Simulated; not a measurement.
Run report: GaSb, single-point calculation

System: GaSb (F-43m, 2 atoms in the cell).
Method: DFT, r2SCAN, plane waves, PAW, no spin polarisation.

The structure was built on a prototype by a generator. The geometry comes from this level: r2SCAN. It belongs to a series of runs on one base structure; here: kpoints.mp_grid.grid = [3, 3, 3]. Figures and captions count atoms from 1; the log counts them from 0 in places.

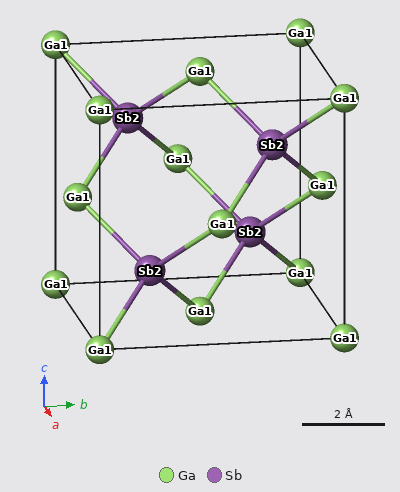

**Figure 1.** The input geometry (ball-and-stick view of the cell 4 times as large as that of the calculation, set on its symmetry axes, seen slightly off an axis; atoms are numbered from 1 in the order of the input). Near neighbours in the crystal (not all of them lie inside the picture): Ga has 4 Sb at 2.66 Å; Sb has 4 Ga at 2.66 Å.

### Results in brief

```json
{"quantity": "outcome", "value": "converged"}
{"quantity": "space group (tolerance 0.01 Å)", "value": "F-43m (216)"}
{"quantity": "electrons treated", "value": "28"}
{"quantity": "free energy", "value": "−10289.2905 eV"}
{"quantity": "Fermi energy", "value": "7.727 eV"}
{"quantity": "band gap", "value": "0.41 eV"}
{"quantity": "pressure", "value": "0.92 GPa"}
{"quantity": "largest force (length of the vector)", "value": "under 0.001 eV/Å"}
{"quantity": "hardware", "value": "4 threads of an x86-64 CPU, shared host"}
{"quantity": "wall time", "value": "7.9 s (CPU time 7.2 s)"}
{"quantity": "peak memory", "value": "0.47 GiB"}
```

Settings noted for this run: kpoints.mp_grid.grid = [3, 3, 3]. The k-point mesh may be coarse for a cell of this size, so the results may not be converged.

### The input
```yaml
crystal:
  lattice:
    - [0.0, 3.0658787986, 3.0658787986]
    - [3.0658787986, 0.0, 3.0658787986]
    - [3.0658787986, 3.0658787986, 0.0]
  atoms:
    - { symbol: Ga, position: [0.0, 0.0, 0.0] }
    - { symbol: Sb, position: [0.25, 0.25, 0.25] }
kpoints:
  mp_grid: { grid: [3, 3, 3] }
hamiltonian:
  xc: r2scan
scf:
  occupations: { method: fermi_dirac, width: 0.02 }
  n_extra_bands: 4
output:
  forces: true
  stress: true
  eigenvalues: true
```

Run as:
```bash
dft run input.yaml --threads 4 --pin off --max-ram 3686MiB --backend cpu --events-out ev --progress --plain --runs-dir out
```

### What the program printed
```
scf.n_extra_bands = 4 over 14 filled bands (N_el = 28.0): the run solves 18 bands
Engine: dft, x86_64-unknown-linux-gnu
Pseudopotentials: kind: paw
Pseudopotential: Ga, paw, valence charge 13, recommended cutoff 500 eV (meta_gga), Ga.paw
Pseudopotential: Sb, paw, valence charge 15, recommended cutoff 500 eV (meta_gga), Sb.paw
Functional definition: r2SCAN
  parameter k0 = 0.174
  parameter k1 = 0.065
  parameter a1 = 4.9479
  exchange = r2scan_x(k0 = k0, k1 = k1, a1 = a1)
  correlation = r2scan_c
Crystal: 2 atoms, lattice volume = 57.636 Å³
Basis set: ecut = 500 eV, 1459 PW (Γ), exchange–correlation on 128×128×128 points (64 copies of the dense FFT grid, shifted against one another)
Bands: 18, of which v1, the nominal top of the filled ones, is band 14 counted from 1 (13 counted from 0)
Symmetry: 24 space group operations
Space group: F-43m (ITA 216), of the structure as read, at distance tolerance 3.9e-5 Å
k-points: 4 of 27 (time reversal used)
Non-local potential: Ga, projectors of the file, l = 0: 2, l = 1: 2, l = 2: 3, l = 3: 1
Non-local potential: Sb, projectors of the file, l = 0: 2, l = 1: 2, l = 2: 2, l = 3: 2
PAW form: soft (Blöchl's): semilocal exchange-correlation on the pseudo side does not see the compensation charge
PAW frozen core: Ga, regenerated for the run's functional (the file was generated under x = pbe(κ = 0.804, μ = 0.2195149727645171), c = pbe(β = 0.06672455060314922))
PAW frozen core: Sb, regenerated for the run's functional (the file was generated under x = pbe(κ = 0.804, μ = 0.2195149727645171), c = pbe(β = 0.06672455060314922))
PAW one-centre angular grid: Ga, 590 points (default); XC on 160 Gauss nodes
PAW one-centre angular grid: Sb, 590 points (default); XC on 160 Gauss nodes
Initial density: superposition of atomic densities (neutral atoms: chi_scale 0, normalization atom), corrected by the library's trained network
Initial wavefunctions: pseudopotential atomic-orbital guess
Functional: x = r2scan, c = r2scan; τ floored in thin density (d = 2e-4 eV/Å³)
SCF iter   1: F=—  HF=-10289.272834 eV  |F-HF|=—  |Δ(HF+E_count)|=         —  Δρ=1.08e-2  dr2=2.70e-2  dr2_τ=4.38e-3  ethr=1.77e-3  ⟨swp⟩=6.2  Hψ=382  notcnv=0
preconditioner: auto → none  [insulator: Δε(μ)=0.341 eV  Ē_g=15.467 eV  σ=0.020 eV  W_gap=1.00  n_scr=14 (ndim 8)  ℏωp=20.8 eV  f_vac=0.096  D(μ)=0.00/eV (n_scr^D=0)  ε∞_Penn≈2.8]
SCF iter   2: F=—  HF=-10289.289524 eV  |F-HF|=—  |Δ(HF+E_count)|=   1.67e-2  Δρ=3.58e-3  dr2=3.96e-3  dr2_τ=6.66e-5  ethr=9.66e-5  ⟨swp⟩=2.8  Hψ=161  notcnv=0
SCF iter   3: F=—  HF=-10289.290285 eV  |F-HF|=—  |Δ(HF+E_count)|=   7.62e-4  Δρ=2.29e-3  dr2=1.15e-3  dr2_τ=2.24e-5  ethr=1.41e-5  ⟨swp⟩=2.0  Hψ=124  notcnv=0
SCF iter   4: F=—  HF=-10289.290507 eV  |F-HF|=—  |Δ(HF+E_count)|=   2.22e-4  Δρ=3.37e-4  dr2=4.89e-5  dr2_τ=7.34e-7  ethr=4.09e-6  ⟨swp⟩=2.0  Hψ=124  notcnv=0
SCF iter   5: F=—  HF=-10289.290484 eV  |F-HF|=—  |Δ(HF+E_count)|=   2.30e-5  Δρ=7.63e-5  dr2=1.97e-6  dr2_τ=2.75e-8  ethr=1.75e-7  ⟨swp⟩=2.8  Hψ=132  notcnv=0
SCF iter   6: F=—  HF=-10289.290484 eV  |F-HF|=—  |Δ(HF+E_count)|=   1.29e-7  Δρ=2.18e-5  dr2=2.71e-7  dr2_τ=3.84e-9  ethr=7.04e-9  ⟨swp⟩=2.0  Hψ=128  notcnv=0
SCF iter   7: F=-10289.290484 eV  HF=-10289.290484 eV  |F-HF|=4.00e-8  |Δ(HF+E_count)|=   6.34e-8  Δρ=9.59e-6  dr2=5.54e-8  dr2_τ=2.79e-10  ethr=3.57e-10  ⟨swp⟩=4.8  Hψ=307  notcnv=0
SCF 1 converged in 7 iterations: F = -10289.290484 eV  dr2 = 5.54e-8
  greatest PAW one-centre occupation: 0.994 electrons in one spin orbital (limit 2), on the Ga atom at site 0 (counted from 0), in its partial waves of l = 2
```

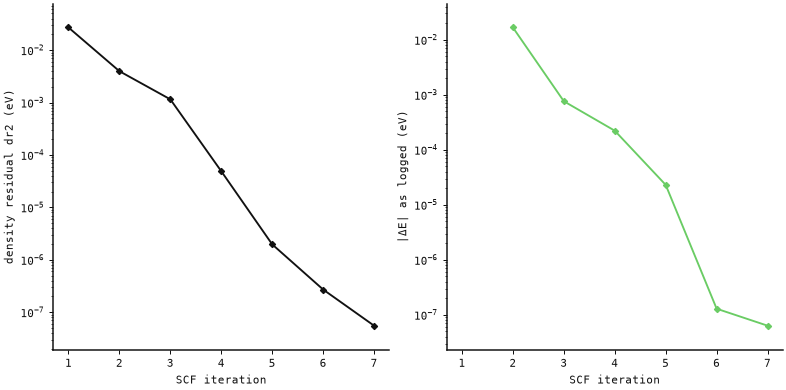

**Figure 2.** Convergence of the self-consistent field: density residual dr2 and size of the energy change against the SCF iteration. The residual falls at every step.

```
SCF converged after 7 iterations
Free energy (F): -10289.290484 eV
Harris-Foulkes:  -10289.290484 eV  (|F-HF|=4.00e-8)
Internal energy: -10289.290482 eV  (E = F + TS)
E sigma→0 (E₀):  -10289.290483 eV
Entropy (-TS):   -0.000002 eV (-0.001 meV/atom)
Fermi energy:    7.726940 eV
--- Per-component energies (eV) ---
  E_band       = -278.728283
  E_kinetic    = 322.538837
  E_local      = -3930.119324  (includes V_loc(G=0)·N_el)
  E_nonlocal   = 791.724671
  E_hartree    = 1812.628381
  E_xc         = -189.026367
  E_vxc        = -161.269650  (∫ρ·V_xc dr)
  E_paw        = -6608.565978  (= ΣΔE_a)
  E_vpaw       = -936.827466  (= ΣTr[D̂ρ^β])
  E_aug_tail   = -0.000046  (compensation charges beyond the density's cutoff)
  E_vtau       = 9.957715  (kinetic-family band-sum trace: ∫τ·v_τ [+ j·A + Jᵃ·Aᵃ] dr)
  E_ewald      = -2488.323624
  E_core_change = -0.147033  (= ΣΔE_core)
  E_smearing   = -0.000002  (= −TS)
  E_closure    = 0.000000  (closes the sum)
  Σ components = -10289.290484   (vs F -10289.290484, Δ=0.00e0)
--- Forces (eV/Å), atoms counted from 1 ---
  atom   1  Ga     0.00000000    -0.00000000     0.00000000
  atom   2  Sb    -0.00000000     0.00000000     0.00000000
  max |Σ_I F_I| component: 7.40e-17 eV/Å
--- Stress (GPa, compression-positive) ---
        0.923728       0.000000      -0.000000
        0.000000       0.923728       0.000000
       -0.000000       0.000000       0.923728
  P = ⅓ Tr σ = 0.9237 GPa (9.237 kbar)
--- Band table (eV) ---
  k-point 0: bands = ["-21.8542", "-21.8542", "-21.8542", "-21.8302", "-21.8302", "-8.0495", "-8.0495", "-8.0495", "-7.9956", "-7.9956", "-4.3575", "7.5100", "7.5100", "7.5100", "7.9219", "10.4706", "10.4706", "10.4706"]
  k-point 1: bands = ["-21.8536", "-21.8518", "-21.8518", "-21.8295", "-21.8295", "-8.0710", "-8.0402", "-8.0402", "-7.9961", "-7.9961", "-3.2710", "2.2121", "6.5229", "6.5229", "8.3622", "11.5174", "11.5174", "14.3757"]
  k-point 2: bands = ["-21.8567", "-21.8491", "-21.8491", "-21.8316", "-21.8275", "-8.0857", "-8.0293", "-8.0293", "-8.0048", "-7.9933", "-2.8478", "2.1161", "5.2634", "5.2634", "8.6618", "9.8762", "14.7119", "14.7119"]
  k-point 3: bands = ["-21.8539", "-21.8502", "-21.8491", "-21.8303", "-21.8283", "-8.0871", "-8.0305", "-8.0288", "-8.0007", "-7.9961", "-2.0308", "0.9083", "3.6852", "5.5179", "9.3669", "13.0191", "13.8747", "13.9785"]
```
